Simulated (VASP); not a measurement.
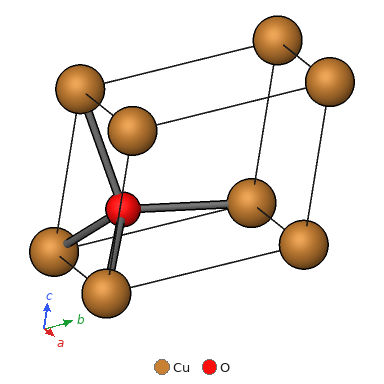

System: CuO, space group F-43m (No. 216) (cell built by us, not taken from a database). The picture shows the cell.

Starting cell:
```xyz
2
Lattice="0.0000 2.2640 2.2640 2.2640 0.0000 2.2640 2.2640 2.2640 0.0000" Properties=species:S:1:pos:R:3 pbc="T T T"
Cu    0.0000    0.0000    0.0000
O     1.1320    1.1320    1.1320
```

Method: plane-wave DFT, no spin polarisation; elastic constants in Voigt order on the axes of the given cell (VASP 6.6.1). Level: PBE.

k mesh 7×7×7; occupations Gaussian; smearing width 0.02 eV; potentials VASP PAW PBE potentials, recommended; wave cutoff 600 eV; read at relaxed cell.

The cell shown is the relaxed one, at which the result was read.

What does the calculation give for the Young's modulus as a surface whose radius and colour give its value in each direction?

Over all directions E runs from 22 to 93 GPa, a ratio of 4.2, a strong anisotropy. E is 22 GPa along x, y and z alike, and 93 GPa along the body diagonal x + y + z. The Hill averages are K = 135 GPa and G = 18 GPa; K/G = 7.31.

Stiffness matrix C (GPa), Voigt order:
```tsv
	xx	yy	zz	yz	xz	xy
xx	145.3	130.3	130.3	0.0	0.0	0.0
yy	130.3	145.3	130.3	0.0	0.0	0.0
zz	130.3	130.3	145.3	0.0	0.0	0.0
yz	0.0	0.0	0.0	33.4	0.0	0.0
xz	0.0	0.0	0.0	0.0	33.4	0.0
xy	0.0	0.0	0.0	0.0	0.0	33.4
```

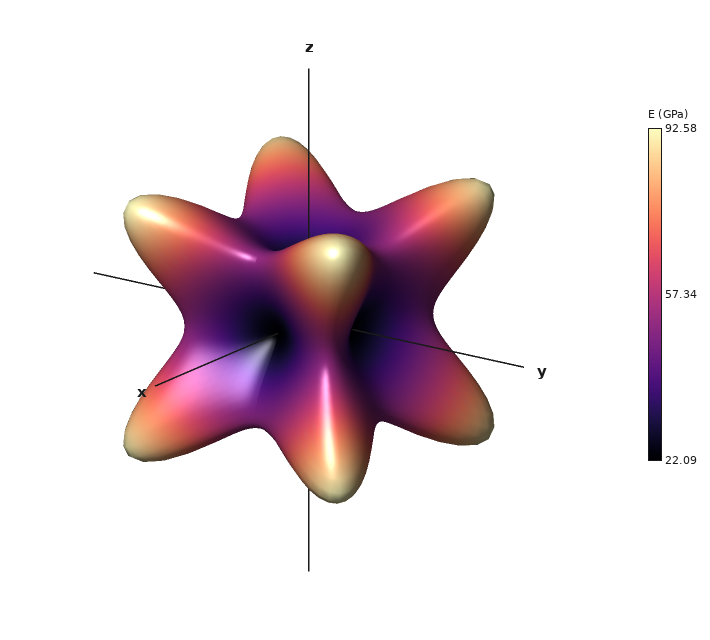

Run time: the PBE elastic-constant run behind this (2 atoms in its input) needed 7.4 min on one MPI rank of Intel Xeon Platinum 8259CL (Skylake/Cascade Lake). The command was `mpirun -np 1 vasp_std > vasp.out`. The host was shared with other jobs.
